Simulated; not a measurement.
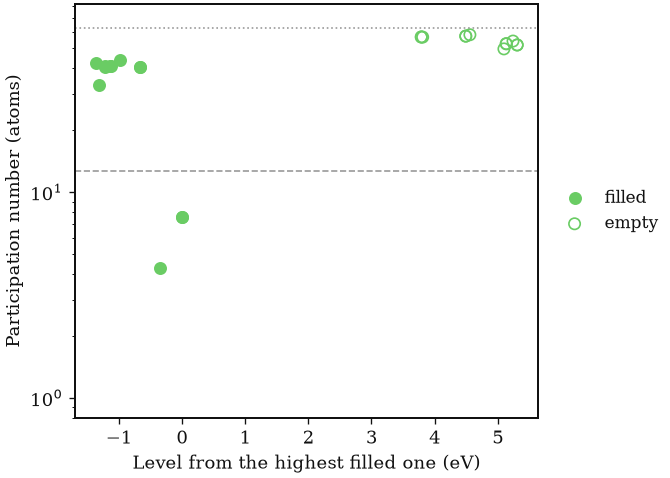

Levels near the gap of a 63-atom cell against the number of atoms over which each spreads (dotted: all atoms; dashed: a fifth of them). Host BeSe with a vacancy of Be.

The material is Be31Se32 (defect cell), 63 atoms in the cell, cell charge −2 e.

DFT, HSE06, PAW, plane waves, one k point, (0.25, 0.25, 0.25), 420 eV cutoff.

Question: Which of these levels are localised (under the dashed line)?

Answer: 3 of the 24 levels shown spread over less than a fifth of the cell: −0.34 eV (filled, over about 4 atoms, mostly Se), 0.00 eV (filled, over about 8 atoms, mostly Se) and 0.00 eV (filled, over about 8 atoms, mostly Se).

Question: How far apart are the highest filled and the lowest empty level?

Answer: The lowest empty level lies 3.79 eV above the highest filled one.

One k point in a finite cell, so levels carry errors of tenths of an eV.

Run time: a run of the HSE06 single point behind this (63 atoms in its input) took 18 s of wall time on one NVIDIA GB200 GPU, with 8 threads of Arm Neoverse V2. The host was shared, and the program was a development build.
